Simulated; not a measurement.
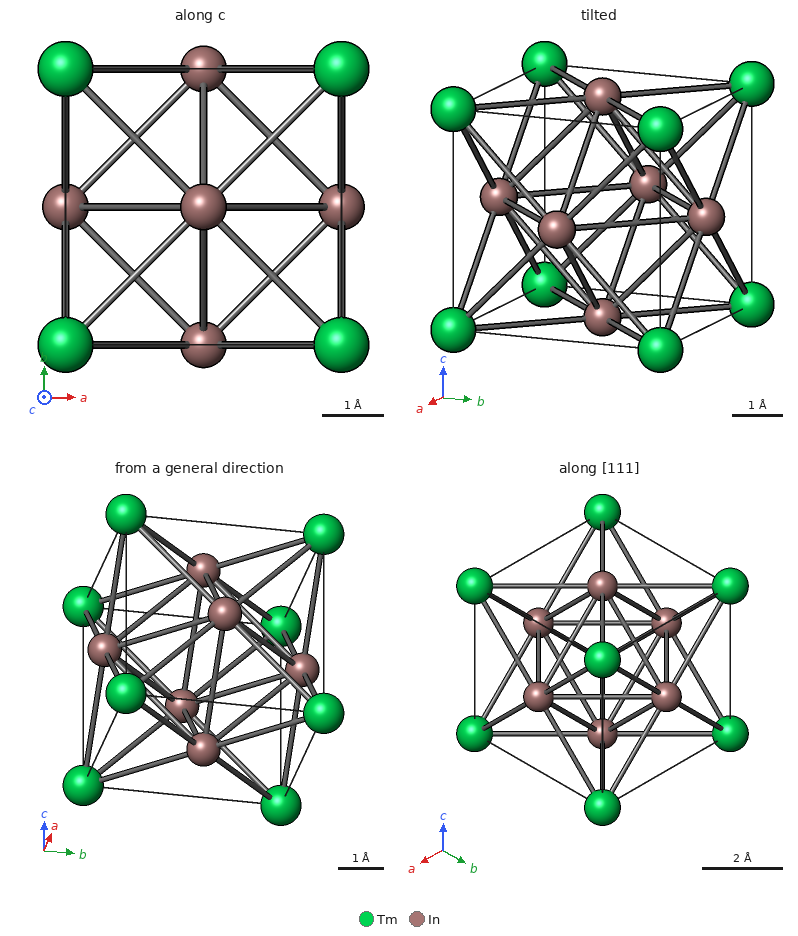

Structure drawing (ball-and-stick), viewed along the c axis, slightly off an axis, from a general direction and along [111]. The edges of the conventional unit cell are marked.

Cell dimensions are a = 4.55 Å, b = 4.55 Å, c = 4.55 Å, α = 90.00°, β = 90.00°, γ = 90.00°.

**Read off the composition.**

TmIn₃. The cell holds 1 Tm, 3 In, counting shared atoms by their share.

**Space group?**

Pm-3m (No. 221), with Tm on 1a and In on 3c.

**Give the prototype.**

Cu₃Au (L1₂) type.

The model was built from a structure type known for this compound. Earlier steps of the study, as a rule a relaxation of our own, may have changed the cell and positions, so they can lie some per cent off the listed ones. An electronic-structure calculation with the program was run on it.

The LDA+U single point with spin-orbit coupling behind this (4 atoms in its input) needed 5.4 min on 4 threads of Arm Neoverse V1, with a peak memory of 1.5 GiB. The host was shared, so the time is rough. The program was a development build.
